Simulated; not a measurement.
## Electronic structure of Gd$_{2}$SeO$_{2}$ in real space

```
Gd O Se
1.0
     3.89151    0.00000    0.00000
    -1.94576    3.37015    0.00000
     0.00000    0.00000    6.87710
Gd O Se
2 2 1
Direct
  0.33333 0.66667 0.28985
  0.66667 0.33333 0.71015
  0.33333 0.66667 0.62498
  0.66667 0.33333 0.37502
  0.00000 0.00000 0.00000
```

Space group P-3m1; started from the Ce2O2S prototype; spin-polarised.

Level of theory: DFT r2SCAN, scalar-relativistic, plane waves, PAW.

The density is the valence pseudo-density of a PAW calculation; it isn't the true density close to the nuclei.

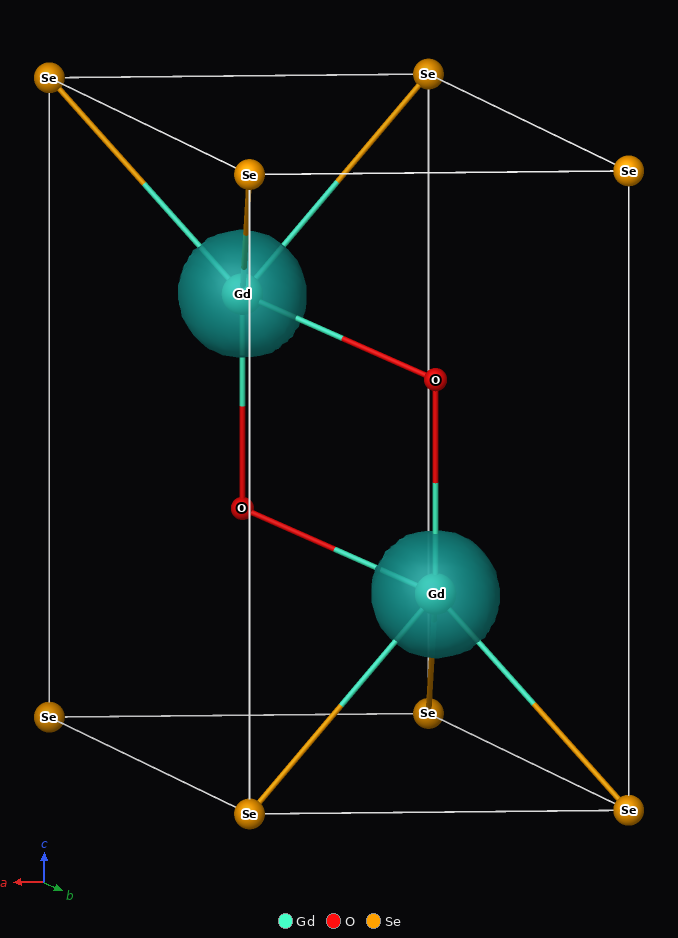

Figure 1. Isosurfaces of the magnetisation density (up minus down) at +1.5 (teal) and −1.5 e/Å³ (pink), seen at an oblique angle. Sticks mark near contacts.

Where is the spin, and how is it ordered?

Answer. The spin density sits on Gd: +6.9 μB (×2) in one cell of 5 atoms: parallel moments (a ferromagnetic arrangement) in this solution. The cell of the calculation (5 atoms) carries 14.0 μB of net spin moment. Only one sign reaches the isovalue.

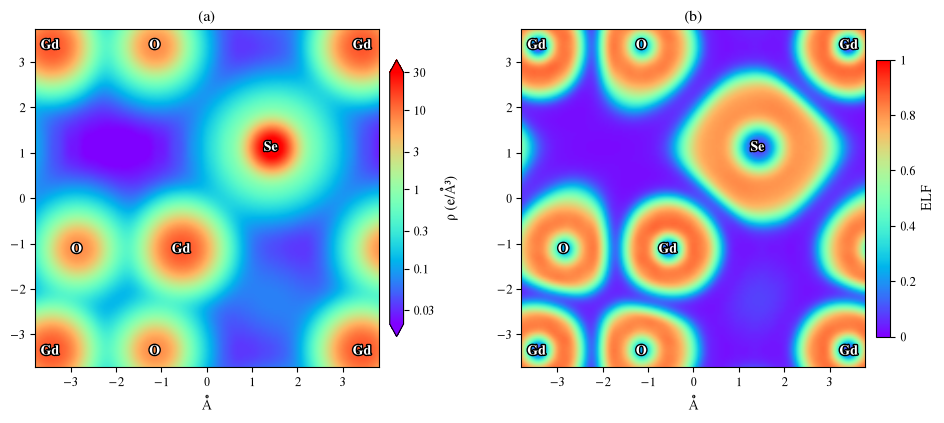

Figure 2. (a) valence charge density (pseudo); (b) ELF on the (110) plane of the conventional cell.

Read the bonding off the picture.

Answer.
- Atoms in the plane: Gd, O and Se.
- Gd–O (2.30 Å): ρ is about 0.48 e/Å³ halfway; the ELF peaks at about 0.85 in the valence shell of O, 0.6 Å from its nucleus, and drops to about 0.15 between the two atoms; no shared electron pair shows on this line.
- Gd–Se (3.00 Å): ρ at the midpoint is about 0.21 e/Å³; the ELF is about 0.25 at the midpoint and 0.10 at its lowest between the atoms; no localised pair shows between them.
- Between the atoms the lowest density in this plane is 0.02 e/Å³.
- The features right at Gd lie inside the PAW spheres, where the map follows smoothed inner orbitals and isn't to be read closely.

Does the calculation give a band gap?

Answer. It is gapped, with a Kohn–Sham gap of 2.2 eV on the k-point mesh, an upper bound to the gap of this method.

What Bader charges does the calculation give?

Answer. Electrons move from Gd towards O and Se. Bader charges: Gd +2.05, O −1.39 and Se −1.32 e.

The run behind this (5 atoms in its input, 2 SCF iterations) took 59 s of wall time on 4 threads of Arm Neoverse V1, with a peak memory of 1.2 GiB. The command was `dft run input.yaml --threads 4 --pin off --max-ram 8192MiB --backend cpu --events-out ev --progress --plain --runs-dir out`. The host was shared, so the time is rough. The program was a development build.
